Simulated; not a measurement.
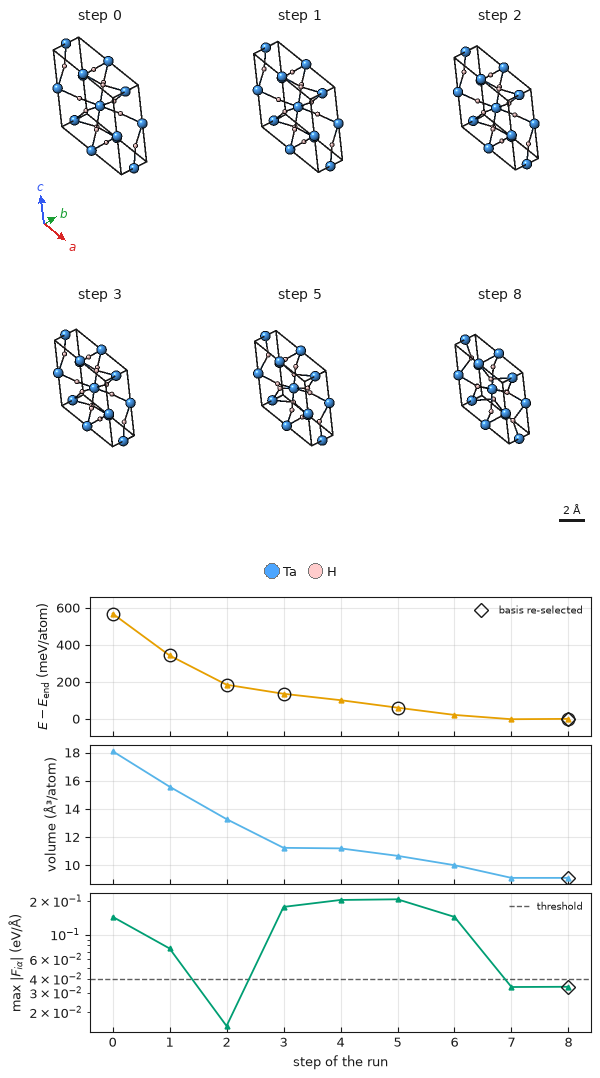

Frames of a relaxation of crystalline TaH3 (a generated structure, set up in Im-3) (coarse preliminary run), marked on the history of the run. Style: ball-and-stick. Shown: the cell of the calculation, slightly off an axis.

All numbers below come from DFT PBE, scalar-relativistic, plane waves, PAW. Settings: plane-wave cutoff 420 eV; k-point mesh 4 × 4 × 4; occupations gaussian; smearing width 0.1 eV; no spin polarisation; cell and atoms relaxed; force threshold 0.04 eV/Å; at most 70 steps.

Describe the path.

Answer. The largest moves relative to the cell, 0.66 Å, are those of H atoms. Ta stays in place. Cell: a = b = c 7.219 → 5.741 Å (−20.5 %). Volume −49.7 %. Some distances before and after: Ta–Ta 4.168 → 3.315 Å, H–Ta 2.097 → 1.858 Å. Among the angles between lasting bonds that change: Ta–H–Ta 167.4° → 126.2°, H–Ta–H 90.3° → 95.7°, H–Ta–H 89.7° → 84.3°. The space group stays Im-3 (No. 204). After 7 accepted moves (8 points after the start) the energy has fallen by 568 meV per atom. The largest force component goes from 0.14 to 0.034 eV/Å. The pressure goes from −14.84 to −0.05 GPa. At 1 point the geometry stayed and the basis and grid were re-selected for the new cell (energy shift of 1.9 meV per atom at most each time). Energy changes below include the shifts from bases selected anew. From step 0 to 1: H atoms move most (0.02 Å), volume −13.9 %, energy −226 meV per atom. From step 1 to 2: volume −14.8 %, energy −158 meV per atom. From step 2 to 3: H atoms move most (0.06 Å), volume −15.3 %, energy −48.8 meV per atom. From step 3 to 5: H atoms move most (0.33 Å), volume −5.1 %, energy −75.1 meV per atom. From step 5 to 8: H atoms move most (0.31 Å), volume −14.7 %, energy −60.4 meV per atom.

```
step  E − E(0), meV/atom  largest force component, eV/Å  pressure, GPa  volume, Å³/atom                      note
   0                0.00                         0.1448         -14.84           18.102                          
   1             -225.99                         0.0750         -13.04           15.581                          
   2             -384.11                         0.0150          -7.87           13.277                          
   3             -432.95                         0.1776           2.71           11.239                          
   4             -467.51                         0.2051          -0.56           11.200                          
   5             -508.05                         0.2080          -1.46           10.671                          
   6             -547.22                         0.1443          -2.06           10.006                          
   7             -570.38                         0.0337           0.07            9.105                          
   8             -568.48                         0.0339          -0.05            9.105  same geometry, new basis
```

Timing: the PBE cell relaxation behind this (16 atoms in its input) took 2 min of wall time on one thread of Intel Xeon at 2.5 GHz (Skylake/Cascade Lake), with a peak memory of 0.54 GiB. The command was `dft run input.yaml --threads 1 --pin off --max-ram 2560MiB --backend cpu --events-out ev --progress --plain --runs-dir out`. The host was shared, so the time is rough. The program was a development build.
